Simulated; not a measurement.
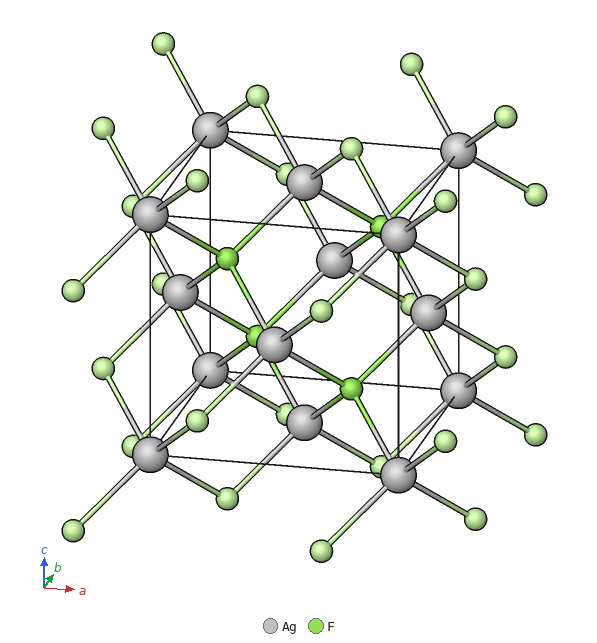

Ball-and-stick representation of a periodic structure, projected slightly off an axis. One conventional unit cell is outlined, and atoms on its boundary appear in each equivalent place. Bonded atoms from the next cells complete the picture, in fainter colours.

AgF, zinc blende (sphalerite type), space group F-43m (No. 216), a = 5.425 Å, b = 5.425 Å, c = 5.425 Å, α = 90.00°, β = 90.00°, γ = 90.00°. It goes back to a structure type filled with these elements by a generator (whether the compound takes this form wasn't checked). The cell was then strained or its atoms displaced on purpose. The program was used for an electronic-structure calculation on it.

This one geometry was computed with an electronic-structure code (DFT, plane waves, PAW) at three levels of theory: r2SCAN, HSE06 and PBE. It was relaxed with r2SCAN and then strained.

Q: Which level gives the highest pressure at this volume, and what does that say about its equilibrium volume?

A: Highest: PBE (0.9 GPa), which points to the largest equilibrium volume. Lowest, with the smallest volume: r2SCAN (-1.9 GPa). Levels within 0.5 GPa of each other can't be told apart.

Q: How does the band gap change with the level of theory?

A: PBE: a gap of 0.19 eV, direct; r2SCAN: a gap of 0.54 eV, direct; HSE06: a gap of 2.02 eV, direct.

Q: Collect the results in a table.

A:
| level | cutoff (eV) | k-mesh of the run's cell | gap (eV) | pressure (GPa) |
| --- | --- | --- | --- | --- |
| r2SCAN | 500 | 8×8×8 | 0.54 | -1.9 |
| HSE06 | 420 | 6×6×6 | 2.02 | 0.3 |
| PBE | 420 | 8×8×8 | 0.19 | 0.9 |

Gaps are taken on the k-mesh or band path of each run.

Wall times with 2 atoms in the input: PBE single point, 0.87 s; r2SCAN single point, 1.9 s; HSE06 single point, 20 s. They ran on 4 threads (processor not recorded). Each time covers all that its run computed. The program was a development build.
